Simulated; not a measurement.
# BAs: geometry relaxation (part 1 of 2)

The run: geometry relaxation of BAs (R3m, 8 atoms in the cell). Method and program: DFT PBE, scalar-relativistic, plane waves, PAW, no spin polarisation.

The structure was made by a generator, so it may or may not be a known phase. Figures and captions count atoms from 1; the log counts them from 0 in places.

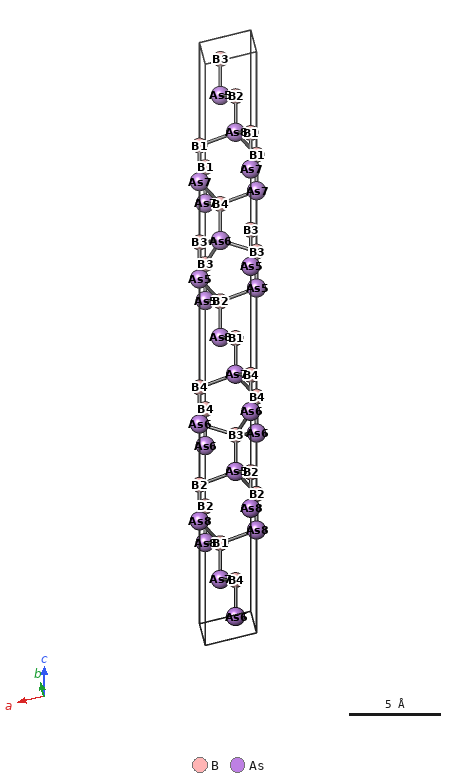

Fig. 1: The structure as given in the input (ball-and-stick view of the cell 3 times as large as that of the calculation, set on its symmetry axes, seen at an oblique angle; atoms are numbered from 1 in the order of the input).

**Input file**
```yaml
crystal:
  lattice:
    - [1.7291949018, 0.9983511421, 11.3703881345]
    - [-1.7291949018, 0.9983511421, 11.3703881345]
    - [0.0, -1.9967022841, 11.3703881345]
  atoms:
    - { symbol: B, position: [0.1770540667, 0.1770540667, 0.1770540667] }
    - { symbol: B, position: [0.7608091191, 0.7608091191, 0.7608091191] }
    - { symbol: B, position: [0.3438105435, 0.3438105435, 0.3438105435] }
    - { symbol: B, position: [0.593390279, 0.593390279, 0.593390279] }
    - { symbol: As, position: [0.4065592963, 0.4065592963, 0.4065592963] }
    - { symbol: As, position: [0.656198618, 0.656198618, 0.656198618] }
    - { symbol: As, position: [0.2392326297, 0.2392326297, 0.2392326297] }
    - { symbol: As, position: [0.8229454477, 0.8229454477, 0.8229454477] }
basis:
  ecutwfc: 420
kpoints:
  mp_grid: { grid: [12, 12, 12] }
hamiltonian:
  xc: pbe
scf:
  occupations: { method: gaussian, width: 0.02 }
output:
  forces: true
  stress: true
  eigenvalues: true
relax:
  adjacent_minimum: "off"
  f_tol: 0.01
  max_steps: 30
  cell: { stress_tol: 0.1, fix: [volume] }
```

Machine: 1 thread of Arm Neoverse V1, 24 GiB of memory available, shared host.

Launched with:
```bash
dft run input.yaml --threads 1 --pin off --max-ram 2560MiB --backend cpu --events-out ev --progress --plain --runs-dir out
```

**Log**
```
basis.fft_grid_basis auto: the FFT boxes are laid along the combinations [[1, 0, -1], [0, 1, -1], [0, 0, 1]] of the cell's own vectors, 3.458, 3.458 and 11.544 Å long. The dense box has 24×24×80 points. Along the cell's own vectors, as sized, it would have 80×80×80, 11.11 times as many. Of the 6 symmetry operations that the crystal satisfies within crystal.symmetry.tolerance (time reversal apart; of a slab, those that keep its plane) the dense box along the cell's own vectors carries 6, and the one as laid loses 4 of those. basis.fft_grid_basis: typed keeps the cell's own vectors: state it where this run's energies or levels are differenced outside the engine with another run's, or held beside a run that keeps those vectors.
Engine: dft, aarch64-unknown-linux-gnu
Pseudopotentials: kind: paw
Pseudopotential: B, paw, valence charge 3, recommended cutoff 420 eV (normal), B.paw
Pseudopotential: As, paw, valence charge 15, recommended cutoff 420 eV (normal), As.paw
Functional definition: PBE
  parameter kappa = 0.804
  parameter beta = 0.06672455060314922
  exchange = pbe_x(kappa = kappa, mu = beta*pi^2/3)
  correlation = pbe_c(beta = beta)
Crystal: 8 atoms, lattice volume = 117.775 Å³
Basis set: ecut = 420 eV, 2283 PW (Γ), FFT grids on a1−a3, a2−a3, a3, exchange–correlation on 48×48×160 points (8 copies of the dense FFT grid, shifted against one another)
Bands: 44, of which v1, the nominal top of the filled ones, is band 36 counted from 1 (35 counted from 0)
Symmetry: 6 space group operations
Space group: R3m (ITA 160), of the structure as read, at distance tolerance 4.9e-5 Å
k-points: 189 of 1728 (time reversal used)
Non-local potential: B, projectors of the file, l = 0: 2, l = 1: 2, l = 2: 1
Non-local potential: As, projectors of the file, l = 0: 2, l = 1: 2, l = 2: 3, l = 3: 1
PAW form: soft (Blöchl's): semilocal exchange-correlation on the pseudo side does not see the compensation charge
PAW one-centre angular grid: B, 110 points (default); XC on 64 Gauss nodes
PAW one-centre angular grid: As, 590 points (default); XC on 64 Gauss nodes
Initial density: superposition of atomic densities (neutral atoms: chi_scale 0, normalization atom), corrected by the library's trained network
Initial wavefunctions: pseudopotential atomic-orbital guess
Functional: x = pbe(κ = 0.804, μ = 0.2195149727645171), c = pbe(β = 0.06672455060314922)
SCF iter   1: F=—  HF=-20048.246937 eV  |F-HF|=—  |Δ(HF+E_count)|=         —  Δρ=1.31e-3  dr2=1.70e-3  ethr=1.77e-3  ⟨swp⟩=6.3  Hψ=32116  notcnv=0  defer=1
preconditioner: auto → Resta (q_TF=auto, 2.513 Å⁻¹)  ε∞=4.7  [insulator: Δε(μ)=1.254 eV  Ē_g=10.029 eV  σ=0.020 eV  W_gap=1.00  n_scr=38 (ndim 8)  ℏωp=19.4 eV  f_vac=0.006  D(μ)=0.00/eV (n_scr^D=0)  ε∞_Penn≈4.7]
SCF iter   2: F=—  HF=-20048.246367 eV  |F-HF|=—  |Δ(HF+E_count)|=   5.70e-4  Δρ=7.09e-4  dr2=4.72e-4  ethr=2.36e-6  ⟨swp⟩=2.1  Hψ=11308  notcnv=0  defer=265
SCF iter   3: F=—  HF=-20048.246683 eV  |F-HF|=—  |Δ(HF+E_count)|=   3.16e-4  Δρ=1.66e-4  dr2=3.99e-5  ethr=6.56e-7  ⟨swp⟩=2.0  Hψ=14601  notcnv=0  defer=265
SCF iter   4: F=—  HF=-20048.246659 eV  |F-HF|=—  |Δ(HF+E_count)|=   2.37e-5  Δρ=7.28e-5  dr2=7.24e-6  ethr=5.54e-8  ⟨swp⟩=2.0  Hψ=14600  notcnv=0  defer=265
SCF iter   5: F=—  HF=-20048.246667 eV  |F-HF|=—  |Δ(HF+E_count)|=   7.90e-6  Δρ=2.86e-5  dr2=1.05e-6  ethr=1.01e-8  ⟨swp⟩=2.0  Hψ=10771  notcnv=0  defer=265
SCF iter   6: F=-20048.246669 eV  HF=-20048.246669 eV  |F-HF|=1.34e-8  |Δ(HF+E_count)|=   1.36e-6  Δρ=5.40e-6  dr2=3.18e-8  ethr=1.39e-10  ⟨swp⟩=7.1  Hψ=34351  notcnv=0
SCF 1 converged in 6 iterations: F = -20048.246669 eV  dr2 = 3.18e-8
  greatest PAW one-centre occupation: 0.999 electrons in one spin orbital (limit 2), on the As atom at site 5 (counted from 0), in its partial waves of l = 2
relax step   1: F+E_penalty+E_count = -20048.24666875 eV  Δ(F+E_penalty+E_count) = +0.000e0 eV  max|allowed force component| = 1.046e-2 eV/Å  Δτ_max = 0.0000 Å  P = -6.785 GPa  Ω = 117.775 Å³  fix = [volume]  reactions: volume -6.785 GPa  (6 SCF iters, dr2 threshold 1.00e-7 eV, accepted)
Basis set: ecut = 420 eV, 2281 PW (Γ), FFT grids on a1−a3, a2−a3, a3, exchange–correlation on 48×48×160 points (8 copies of the dense FFT grid, shifted against one another)
Initial density: handed on by an earlier stage of this run
Initial wavefunctions: those handed on with the density
iter 1 solved again at ethr=3.35e-9 eV; its pass at ethr=3.10e-3 eV (dr2=2.41e-6 eV) is discarded
SCF iter   1: F=—  HF=-20048.246680 eV  |F-HF|=—  |Δ(HF+E_count)|=         —  Δρ=5.07e-5  dr2=3.06e-6  ethr=3.35e-9  ⟨swp⟩=3.0  Hψ=38025  notcnv=0
preconditioner: auto → Resta (q_TF=auto, 2.513 Å⁻¹)  ε∞=4.7  [insulator: Δε(μ)=1.257 eV  Ē_g=10.030 eV  σ=0.020 eV  W_gap=1.00  n_scr=38 (ndim 8)  ℏωp=19.4 eV  f_vac=0.007  D(μ)=0.00/eV (n_scr^D=0)  ε∞_Penn≈4.7]
SCF iter   2: F=—  HF=-20048.246661 eV  |F-HF|=—  |Δ(HF+E_count)|=   1.94e-5  Δρ=2.90e-5  dr2=8.13e-7  ethr=3.35e-9  ⟨swp⟩=1.9  Hψ=8820  notcnv=0
SCF iter   3: F=—  HF=-20048.246661 eV  |F-HF|=—  |Δ(HF+E_count)|=   1.31e-7  Δρ=4.75e-6  dr2=5.09e-8  ethr=1.13e-9  ⟨swp⟩=2.0  Hψ=11185  notcnv=0
SCF iter   4: F=-20048.246661 eV  HF=-20048.246661 eV  |F-HF|=8.80e-10  |Δ(HF+E_count)|=   1.55e-8  Δρ=1.56e-6  dr2=3.39e-9  ethr=9.51e-12  ⟨swp⟩=4.7  Hψ=30440  notcnv=0
SCF 2 converged in 4 iterations: F = -20048.246661 eV  dr2 = 3.39e-9
relax step   2: F+E_penalty+E_count = -20048.24666080 eV  Δ(F+E_penalty+E_count) = +7.947e-6 eV  max|allowed force component| = 6.347e-3 eV/Å  Δτ_max = 0.0006 Å  P = -6.784 GPa  Ω = 117.775 Å³  energy of the carried Pulay correction = +1.938e-16 eV  fix = [volume]  (4 SCF iters, dr2 threshold 6.84e-9 eV, rejected (line search))
iter 1 solved again at ethr=2.70e-9 eV; its pass at ethr=3.10e-3 eV (dr2=1.94e-6 eV) is discarded
SCF iter   1: F=—  HF=-20048.246696 eV  |F-HF|=—  |Δ(HF+E_count)|=         —  Δρ=4.94e-5  dr2=2.52e-6  ethr=2.70e-9  ⟨swp⟩=2.9  Hψ=37245  notcnv=0
SCF iter   2: F=—  HF=-20048.246677 eV  |F-HF|=—  |Δ(HF+E_count)|=   1.94e-5  Δρ=2.64e-5  dr2=6.70e-7  ethr=2.70e-9  ⟨swp⟩=2.0  Hψ=10008  notcnv=0
SCF iter   3: F=—  HF=-20048.246677 eV  |F-HF|=—  |Δ(HF+E_count)|=   1.51e-7  Δρ=5.26e-6  dr2=3.84e-8  ethr=9.30e-10  ⟨swp⟩=2.0  Hψ=10742  notcnv=0
SCF iter   4: F=—  HF=-20048.246677 eV  |F-HF|=—  |Δ(HF+E_count)|=   6.94e-9  Δρ=1.06e-6  dr2=1.62e-9  ethr=5.34e-11  ⟨swp⟩=2.0  Hψ=11716  notcnv=0
SCF iter   5: F=—  HF=-20048.246677 eV  |F-HF|=—  |Δ(HF+E_count)|=  4.66e-10  Δρ=4.12e-7  dr2=3.02e-10  ethr=1.00e-12  ⟨swp⟩=4.2  Hψ=29683  notcnv=0
SCF iter   6: F=-20048.246677 eV  HF=-20048.246677 eV  |F-HF|=2.18e-11  |Δ(HF+E_count)|=  6.55e-11  Δρ=1.33e-7  dr2=2.09e-11  ethr=1.00e-12  ⟨swp⟩=4.0  Hψ=27459  notcnv=0
SCF 3 converged in 6 iterations: F = -20048.246677 eV  dr2 = 2.09e-11
relax step   3: F+E_penalty+E_count = -20048.24667680 eV  Δ(F+E_penalty+E_count) = -8.055e-6 eV  max|allowed force component| = 2.535e-3 eV/Å  Δτ_max = 0.0006 Å  P = -6.784 GPa  Ω = 117.775 Å³  energy of the carried Pulay correction = -1.076e-17 eV  fix = [volume]  reactions: volume -6.784 GPa  (6 SCF iters, accepted)
Initial wavefunctions: pseudopotential atomic-orbital guess (no wavefunctions were taken with the density)
iter 1 solved again at ethr=5.32e-8 eV; its pass at ethr=3.10e-3 eV (dr2=3.83e-5 eV) is discarded
SCF iter   1: F=—  HF=-20048.246697 eV  |F-HF|=—  |Δ(HF+E_count)|=         —  Δρ=2.43e-6  dr2=3.75e-10  ethr=5.32e-8  ⟨swp⟩=3.7  Hψ=50614  notcnv=0
eigensolver tolerance schedule: the retry pair's looser diagonalisation over-reported the residual by 102053.03 of it (diagonalisation noise at an unbounded share of the residual, at the tolerance the schedule requests for it); recorded, not acted on — ethr = c·dr2/N_el stays at c = 1.0e-1
preconditioner: auto → Resta (q_TF=auto, 2.513 Å⁻¹)  ε∞=4.7  [insulator: Δε(μ)=1.256 eV  Ē_g=10.030 eV  σ=0.020 eV  W_gap=1.00  n_scr=38 (ndim 8)  ℏωp=19.4 eV  f_vac=0.007  D(μ)=0.00/eV (n_scr^D=0)  ε∞_Penn≈4.7]
SCF iter   2: F=—  HF=-20048.246677 eV  |F-HF|=—  |Δ(HF+E_count)|=   1.91e-5  Δρ=1.24e-6  dr2=1.36e-10  ethr=1.00e-12  ⟨swp⟩=4.2  Hψ=38328  notcnv=0
SCF iter   3: F=-20048.246677 eV  HF=-20048.246677 eV  |F-HF|=8.84e-9  |Δ(HF+E_count)|=   1.31e-8  Δρ=7.78e-7  dr2=3.43e-11  ethr=1.00e-12  ⟨swp⟩=2.4  Hψ=24388  notcnv=0
SCF 4 converged in 3 iterations: F = -20048.246677 eV  dr2 = 3.43e-11
relax step   4: F+E_penalty+E_count = -20048.24667747 eV  Δ(F+E_penalty+E_count) = -6.638e-7 eV  max|allowed force component| = 2.534e-3 eV/Å  Δτ_max = 0.0000 Å  P = -6.784 GPa  Ω = 117.775 Å³  fix = [volume]  reactions: volume -6.784 GPa  stress off target by 6.01e-3 GPa on what of the cell is left free  SCF on the basis re-selected at this cell (its energy is not comparable with the rows above)  (3 SCF iters)
```

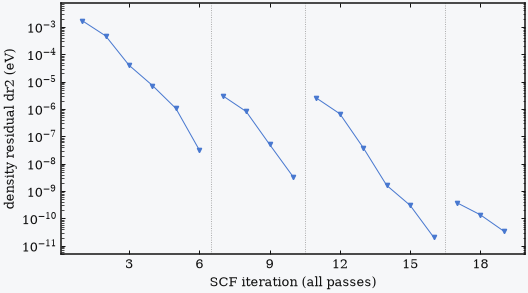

Fig. 2: Convergence of the self-consistent field: density residual dr2 against the SCF iteration. The dotted lines part the SCF passes of the relaxation: geometry steps, rejected trials and re-solves on a re-selected basis. The passes take 6, 4, 6 and 3 iterations.

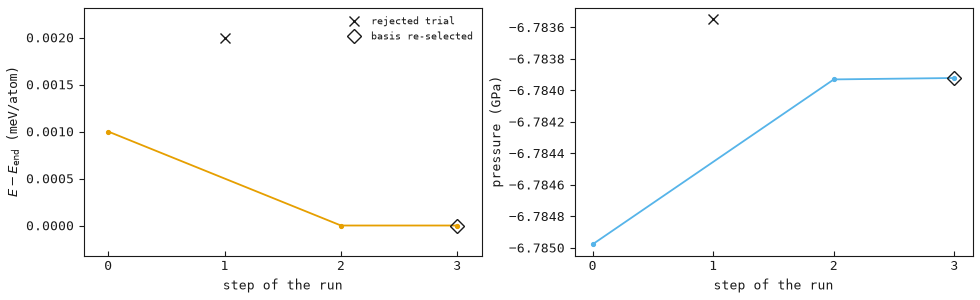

Fig. 3: Progress of the relaxation, step by step (the first geometry is step 0 here and step 1 in the log). No atom moves by more than 0.005 Å. The cell stays as it was. The space group stays R3m (No. 160). The energy falls by next to nothing (0.0 meV per atom) in 2 geometry steps. The largest force component goes from 0.01 to 0.0025 eV/Å. The pressure goes from −6.78 to −6.78 GPa. The line search rejected the trial step at point 1 (counted from 0) and went back. A last SCF at the same geometry on a re-selected plane-wave basis shifts the energy by next to nothing (0.0 meV per atom). (Atoms are counted from 1 in the order of the input.)

The PBE fixed-volume relaxation behind this (8 atoms in its input) took 5.6 min of wall time on one thread of Arm Neoverse V1. The machine was shared with other jobs. The program was a development build.
